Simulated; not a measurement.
# GW calculation, with input and output: AlN

- system: AlN (F-43m, 2 atoms in the cell)
- method: G0W0 on PBE, plane waves, PAW, no spin polarisation

The structure was built on a prototype by a generator. The geometry comes from this level: r2SCAN. It belongs to a series of runs on one base structure; here: bands and screening cutoff.

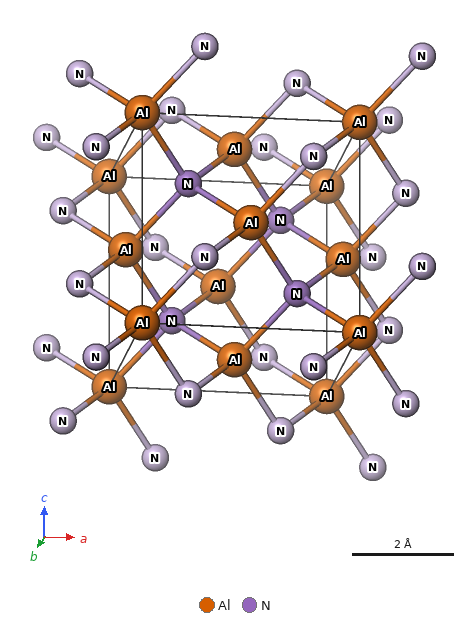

Figure 1. The structure (ball-and-stick view of the cell 4 times as large as that of the calculation, set on its symmetry axes, seen at an oblique angle; neighbours outside the cell are drawn fainter).

### Summary

```json
{"quantity": "outcome", "value": "converged"}
{"quantity": "space group (tolerance 0.01 Å)", "value": "F-43m (216)"}
{"quantity": "electrons treated", "value": "8"}
{"quantity": "free energy", "value": "−924.2023 eV"}
{"quantity": "Fermi energy", "value": "6.960 eV"}
{"quantity": "gap on the k-point mesh", "value": "3.32 eV"}
{"quantity": "quasiparticle gap on the mesh", "value": "4.65 eV"}
{"quantity": "hardware", "value": "2 threads of an Arm (aarch64) CPU, shared host"}
{"quantity": "wall time", "value": "12 s (CPU time 24 s)"}
{"quantity": "peak memory", "value": "0.28 GiB"}
```

### Notes

The GW levels are not extrapolated in basis or mesh.

### The input
```yaml
crystal:
  lattice:
    - [0.0, 2.1848764218, 2.1848764218]
    - [2.1848764218, 0.0, 2.1848764218]
    - [2.1848764218, 2.1848764218, 0.0]
  atoms:
    - { symbol: Al, position: [0.0, 0.0, 0.0] }
    - { symbol: "N", position: [0.25, 0.25, 0.25] }
kpoints:
  mp_grid: { grid: [6, 6, 6] }
hamiltonian:
  xc: pbe
scf:
  occupations: { method: fixed }
gw:
  n_empty_bands: 78
  ecut_chi: 140
  qp_bands: [v2, c2]
  qp_kpoints: band_edges
  screening: { model: contour_deformation }
```

Command:
```bash
dft run input.yaml --threads 2 --pin off --max-ram 3686MiB --backend cpu --events-out ev --progress --plain --runs-dir out
```

### The program's output
```
Engine: dft, aarch64-unknown-linux-gnu
Pseudopotentials: kind: paw
Pseudopotential: Al, paw, valence charge 3, recommended cutoff 420 eV (normal), Al.paw
Pseudopotential: N, paw, valence charge 5, recommended cutoff 420 eV (normal), N.paw
Functional definition: PBE
  parameter kappa = 0.804
  parameter beta = 0.06672455060314922
  exchange = pbe_x(kappa = kappa, mu = beta*pi^2/3)
  correlation = pbe_c(beta = beta)
Crystal: 2 atoms, lattice volume = 20.860 Å³
Basis set: ecut = 420 eV, 411 PW (Γ)
Bands: 8, of which v1, the nominal top of the filled ones, is band 4 counted from 1 (3 counted from 0)
Symmetry: 24 space group operations
Space group: F-43m (ITA 216), of the structure as read, at distance tolerance 2.8e-5 Å
k-points: 16 of 216 (time reversal used)
Non-local potential: Al, projectors of the file, l = 0: 2, l = 1: 2, l = 2: 1
Non-local potential: N, projectors of the file, l = 0: 2, l = 1: 2, l = 2: 1
PAW form: soft (Blöchl's): semilocal exchange-correlation on the pseudo side does not see the compensation charge
PAW one-centre angular grid: Al, 110 points (default); XC on 64 Gauss nodes
PAW one-centre angular grid: N, 110 points (default); XC on 64 Gauss nodes
Initial density: superposition of atomic densities (neutral atoms: chi_scale 0, normalization atom), corrected by the library's trained network
Initial wavefunctions: pseudopotential atomic-orbital guess
Functional: x = pbe(κ = 0.804, μ = 0.2195149727645171), c = pbe(β = 0.06672455060314922)
SCF iter   1: F=—  HF=-924.202142 eV  |F-HF|=—  |Δ(HF+E_count)|=         —  Δρ=7.34e-4  dr2=3.64e-5  ethr=1.77e-3  ⟨swp⟩=4.6  Hψ=844  notcnv=0  defer=8
preconditioner: auto → none  [insulator: Δε(μ)=3.327 eV  Ē_g=15.397 eV  n_scr=0 (ndim 8)  ℏωp=23.0 eV  f_vac=0.000  ε∞_Penn≈3.2]
SCF iter   2: F=—  HF=-924.202223 eV  |F-HF|=—  |Δ(HF+E_count)|=   8.06e-5  Δρ=3.46e-4  dr2=8.50e-6  ethr=4.55e-7  ⟨swp⟩=2.0  Hψ=350  notcnv=0  defer=32
SCF iter   3: F=—  HF=-924.202253 eV  |F-HF|=—  |Δ(HF+E_count)|=   2.96e-5  Δρ=1.67e-4  dr2=2.00e-6  ethr=1.06e-7  ⟨swp⟩=2.1  Hψ=179  notcnv=0  defer=32
iter 4 did not close the SCF: its close was put off for the readings that it lacked (scf_convergence_deferred on its scf_iter line)
SCF iter   4: F=-924.202259 eV  HF=-924.202259 eV  |F-HF|=4.18e-8  |Δ(HF+E_count)|=   6.31e-6  Δρ=1.30e-5  dr2=9.90e-9  ethr=2.50e-8  ⟨swp⟩=2.0  Hψ=176  notcnv=0  defer=32
iter 5 did not close the SCF: its close was put off for the readings that it lacked (scf_convergence_deferred on its scf_iter line)
SCF iter   5: F=-924.202259 eV  HF=-924.202259 eV  |F-HF|=1.13e-9  |Δ(HF+E_count)|=   4.39e-8  Δρ=2.67e-6  dr2=3.99e-10  ethr=1.24e-10  ⟨swp⟩=2.2  Hψ=190  notcnv=0  defer=32
SCF iter   6: F=-924.202259 eV  HF=-924.202259 eV  |F-HF|=2.27e-12  |Δ(HF+E_count)|=   1.24e-9  Δρ=1.63e-7  dr2=2.93e-12  ethr=4.99e-12  ⟨swp⟩=3.5  Hψ=640  notcnv=0
SCF 1 converged in 6 iterations: F = -924.202259 eV  dr2 = 2.93e-12
  greatest PAW one-centre occupation: 0.788 electrons in one spin orbital (limit 2), on the N atom at site 1 (counted from 0), in its partial waves of l = 0
NSCF: frozen V_eff on 16 k-points
G₀W₀ screening: q 1/16
G₀W₀ screening: q 2/16 (q-point 6)
G₀W₀ screening: q 3/16 (q-point 7)
G₀W₀ screening: q 4/16 (q-point 8)
G₀W₀ screening: q 5/16 (q-point 11)
G₀W₀ screening: q 6/16 (q-point 14)
G₀W₀ screening: q 7/16 (q-point 15)
G₀W₀ screening: q 8/16 (q-point 9)
G₀W₀ screening: q 9/16 (q-point 12)
G₀W₀ screening: q 10/16 (q-point 16)
G₀W₀ screening: q 11/16 (q-point 2)
G₀W₀ screening: q 12/16 (q-point 3)
G₀W₀ screening: q 13/16 (q-point 5)
G₀W₀ screening: q 14/16 (q-point 10)
G₀W₀ screening: q 15/16 (q-point 4)
G₀W₀ screening: q 16/16 (q-point 13)
G₀W₀ self-energy: k 1/9
G₀W₀ self-energy: k 2/9
G₀W₀ self-energy: k 3/9
G₀W₀ self-energy: k 4/9
G₀W₀ self-energy: k 5/9
G₀W₀ self-energy: k 6/9
G₀W₀ self-energy: k 7/9
G₀W₀ self-energy: k 8/9
G₀W₀ self-energy: k 9/9
NSCF: frozen V_eff on 1 k-points
NSCF: frozen V_eff on 1 k-points
SCF converged after 6 iterations
Free energy (F): -924.202259 eV
Harris-Foulkes:  -924.202259 eV  (|F-HF|=2.27e-12)
Internal energy: -924.202259 eV  (E = F + TS)
E sigma→0 (E₀):  -924.202259 eV
Fermi energy:    6.960325 eV
--- Per-component energies (eV) ---
  E_band       = 15.320821
  E_kinetic    = 159.472091
  E_local      = -222.924401  (includes V_loc(G=0)·N_el)
  E_nonlocal   = 55.505355
  E_hartree    = 77.259484
  E_xc         = -101.838763
  E_vxc        = -107.961059  (∫ρ·V_xc dr)
  E_paw        = -595.192420  (= ΣΔE_a)
  E_vpaw       = -23.290217  (= ΣTr[D̂ρ^β])
  E_aug_tail   = 0.000098  (compensation charges beyond the density's cutoff)
  E_ewald      = -296.483704
  E_smearing   = -0.000000  (= −TS)
  E_closure    = -0.000000  (closes the sum)
  Σ components = -924.202259   (vs F -924.202259, Δ=0.00e0)
--- Band table (eV; the first three rows and the last of 16) ---
  k-point 0: bands = ["-8.0009", "6.9603", "6.9603", "6.9603", "11.1349", "19.5280", "19.5280", "19.5280"]
  k-point 1: bands = ["-7.6044", "5.1104", "6.8294", "6.8294", "12.5607", "18.6130", "19.6883", "19.6883"]
  k-point 2: bands = ["-6.6219", "2.4218", "6.5916", "6.5916", "13.9581", "17.3550", "18.6840", "18.6840"]
  k-point 15: bands = ["-5.2859", "2.6579", "4.1905", "4.4704", "12.2062", "17.2657", "19.9282", "19.9655"]
--- G₀W₀: contour deformation, 6 samples at zero and on the imaginary axis and 3 off it, 216 q-points, 78 empty bands' worth ---
  eigenvalues of the whole cell's RPA ε∞ on this k-mesh (on a slab, of 1 + 4πα/V) = 4.4072, 4.4072, 4.4072; static W/v taken at q = 0 is 0.226902
  bands read: the sum over 82 bands ends inside a degenerate multiplet in 2 slots, whose members it reads at an even weight; the widest, k=0: bands 82 to 84 (counted from 1) at 1/3 each
  gw.qp_kpoints: band_edges: 9 of 16 stored k-points solved, in 1 pass; an edge of the gap read off the rows below is read off those points alone
    valence top: of the k-points left out ik 4 came nearest to being solved in a further pass, in band 3 (counted from 1, as in the quasiparticle table): it holds the edge there only if its correction is more favourable than any solved in that band by at least 0.515 eV; those differ by 0.248 eV
    conduction bottom: of the k-points left out ik 15 came nearest to being solved in a further pass, in band 5 (counted from 1, as in the quasiparticle table): it holds the edge there only if its correction is more favourable than any solved in that band by at least 1.923 eV; those differ by 0.484 eV
    ik  band        ε_KS         Σx   Σc(E_QP)       V_xc       Z   E_QP_lin       E_QP  E_QP is
     0     3      6.9603   -21.7273     3.1561   -17.6756  0.7784     6.0567     6.0647  root
     0     4      6.9603   -21.7273     3.1561   -17.6756  0.7784     6.0567     6.0647  root
     0     5     11.1349    -9.8027    -3.9167   -14.4548  0.8133    11.8742    11.8704  root
     0     6     19.5280    -6.5233    -5.2609   -12.7716  0.8048    20.5241    20.5154  root
     1     3      6.8294   -21.7204     3.1929   -17.6153  0.7778     5.9086     5.9171  root
     1     4      6.8294   -21.7204     3.1929   -17.6153  0.7778     5.9086     5.9171  root
     1     5     12.5607   -10.1037    -4.1108   -15.0410  0.8045    13.3928    13.3872  root
     1     6     18.6130    -6.8966    -5.2619   -13.1193  0.7962    19.5846    19.5738  root
     2     3      6.5916   -21.7331     3.2632   -17.5299  0.7765     5.6423     5.6516  root
     2     4      6.5916   -21.7331     3.2632   -17.5299  0.7765     5.6423     5.6516  root
     2     5     13.9581    -8.6847    -4.5287   -14.0735  0.8071    14.8252    14.8181  root
     2     6     17.3550    -7.4604    -5.4575   -13.8400  0.7678    18.2926    18.2771  root
     3     3      6.4828   -21.7472     3.2947   -17.5014  0.7759     5.5221     5.5318  root
     3     4      6.4828   -21.7472     3.2947   -17.5014  0.7759     5.5221     5.5318  root
     3     5     14.3310    -7.9067    -4.5227   -13.2562  0.8184    15.1637    15.1578  root
     3     6     16.8124    -7.5510    -5.6172   -14.0699  0.7562    17.7323    17.7141  root
     7     3      5.1449   -20.9153     3.5238   -16.3090  0.7691     4.0469     4.0624  root
     7     4      6.4513   -21.6949     3.2884   -17.4515  0.7760     5.4865     5.4963  root
     7     5     14.9374    -7.5793    -4.8599   -13.2686  0.7909    15.7754    15.7667  root
     7     6     15.7982    -7.1392    -4.7899   -12.7544  0.8096    16.6311    16.6236  root
     8     3      5.7614   -21.1189     3.3967   -16.6858  0.7731     4.7123     4.7251  root
     8     4      6.8295   -21.8239     3.2041   -17.7112  0.7776     5.9126     5.9210  root
     8     5     13.9128    -9.6668    -4.5143   -15.0928  0.7946    14.8332    14.8246  root
     8     6     17.7767    -6.3274    -5.2271   -12.3900  0.7933    18.6170    18.6121  root
     9     3      5.5727   -21.2728     3.4772   -16.7356  0.7715     4.4990     4.5127  root
     9     4      5.5727   -21.2728     3.4772   -16.7356  0.7715     4.4990     4.5127  root
     9     5     11.7757    -6.5299    -4.0966   -11.1765  0.8212    12.3280    12.3257  root
     9     6     16.3380    -6.0388    -4.6121   -11.4229  0.8280    17.1152    17.1099  root
    10     3      4.4432   -20.4031     3.6287   -15.6308  0.7647     3.2798     3.2997  root
    10     4      5.4708   -21.2757     3.4991   -16.7083  0.7709     4.3884     4.4025  root
    10     5     11.6470    -6.4477    -4.0437   -11.0244  0.8220    12.1821    12.1799  root
    10     6     16.5908    -6.6901    -4.7144   -12.2473  0.8173    17.4406    17.4336  root
    12     3      5.1939   -21.2025     3.5638   -16.5431  0.7691     4.0828     4.0984  root
    12     4      5.1939   -21.2025     3.5638   -16.5431  0.7691     4.0828     4.0984  root
    12     5     10.2837    -5.8678    -3.8575   -10.1526  0.8304    10.7122    10.7110  root
    12     6     15.5745    -6.0618    -4.4950   -11.2943  0.8315    16.3165    16.3120  root
```

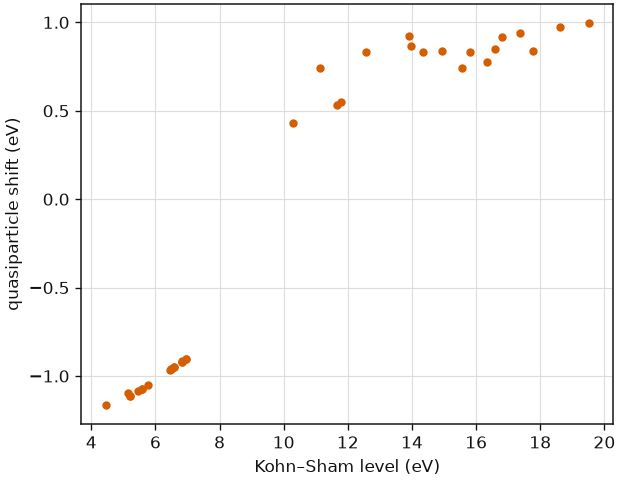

Figure 2. Quasiparticle corrections (linearised) against the Kohn–Sham levels, for the bands and k-points computed. On this mesh the gap goes from 3.32 to 4.65 eV.
